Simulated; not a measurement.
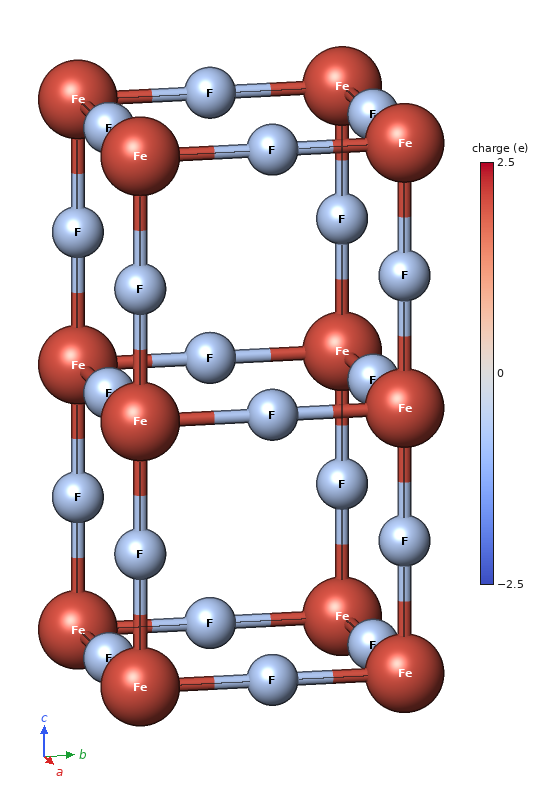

Crystal structure, ball-and-stick style, seen slightly off an axis. One simulation cell is framed, with atoms on its boundary repeated. The atoms of this FeF3 cell are coloured by their Bader charge.

Electronic-structure method: DFT, PAW plane waves, PBE. Parameters: an energy cutoff of 420 eV, k-grid 6×6×3, Fermi-Dirac smearing of 0.1 eV, collinear spins. The state is antiferromagnetic.

Which atoms are positive and which negative?

Answer. Most positive: Fe; most negative: F. Charges: about Fe +2.0 e; F -0.7 e.

Shown is a generated cell, made by putting these elements into a known structure type (the compound may or may not exist in this form), as it stood before any relaxation. It was run through an electronic-structure code as a DFT input.

At this level of theory the cell isn't at rest (compressed, at 6 GPa), so its distances can differ from those at equilibrium, the more so the softer the solid, and its magnetic state may change on relaxation.

The run behind this (8 atoms in its input) needed 98 s of wall time on one thread (processor not recorded). The program was a development build.
